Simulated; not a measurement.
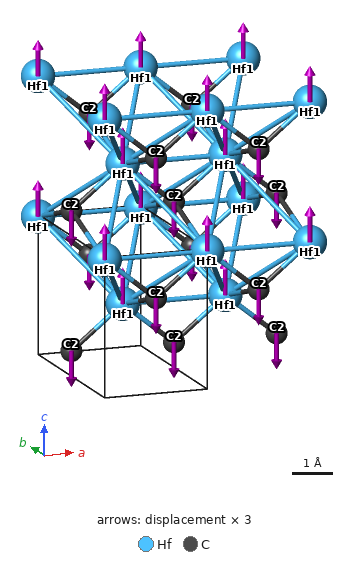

A relaxation of solid HfC (a generated structure, set up in Imm2). The starting structure is drawn; purple arrows show the displacements (the part carried along by the change of the cell is left out), magnified 3 times.

A ball-and-stick model of the conventional cell (2 times the calculation's cell), repeated 2 × 1 × 2 with one cell outlined, seen slightly off an axis. Lengths and directions refer to the drawn axes.

The run lets cell and atoms move.

The calculation used Kohn-Sham DFT of a periodic cell, PBEsol0, built-in PAW.

Input file:
```yaml
crystal:
  lattice:
    - [-1.39667323, 2.49718051, 1.84733673]
    - [1.39667323, -2.49718051, 1.84733673]
    - [1.39667323, 2.49718051, -1.84733673]
  atoms:
    - { symbol: Hf, position: [0.98471183, 0.98471183, 0.0] }
    - { symbol: C, position: [0.67945483, 0.17945483, 0.5] }
hamiltonian:
  xc: { exchange: pbesol, correlation: pbesol, exx: { coeff: 0.25 } }
  pseudopotentials: { kind: paw }
kpoints:
  mp_grid: { grid: [6, 6, 6] }
scf:
  occupations: { method: fermi_dirac, width: 0.05 }
output:
  forces: true
  stress: true
  eigenvalues: true
relax:
  f_tol: 0.01
  max_steps: 40
  cell: { stress_tol: 0.05 }
```

What happened in the run?

After 8 accepted moves (10 points after the start) the energy has fallen by 4.414 eV per cell of the calculation. Largest force component: 12 eV/Å at the start, under 0.0001 eV/Å at the end. Pressure: 61.61 GPa at the start and 0.00 GPa at the end. At 2 points the geometry stayed and the basis and grid were re-selected for the new cell (energy shift of 13.4 meV per cell of the calculation at most each time). The largest moves relative to the cell, 0.32 Å, are those of Hf1 and C2. C2 goes along −c. Largest moves by element: C 0.32 Å, Hf 0.32 Å. The volume changes by −5.0 %, with a 2.793 → 3.260 Å (+16.7 %), b 4.994 → 4.610 Å (−7.7 %), c 3.695 → 3.260 Å (−11.8 %). Near-neighbour distances that change, for instance: Hf1–C2 2.922 → 2.305 Å, Hf1–C2 (another image) 1.795 → 2.305 Å, Hf1–Hf1 2.793 → 3.260 Å, Hf1–Hf1 (another image) 3.695 → 3.260 Å. New near contacts form, among them: Hf1–C2 (2.92 → 2.30 Å). Among the angles between lasting bonds that change: Hf1–C2–Hf1 147.9° → 180.0°, Hf1–C2–Hf1 102.2° → 90.0°, Hf1–C2–Hf1 100.0° → 90.0°. The space group (tolerance 0.01 Å) goes from Imm2 (No. 44) to Fm-3m (No. 225).

Timing: the PBEsol0 cell relaxation behind this (2 atoms in its input) needed 3.5 min (wall time) on one NVIDIA H100 GPU, with 2 threads of AMD EPYC 7R13 (Zen 3). The host was shared, so the time is rough. The program was a development build.
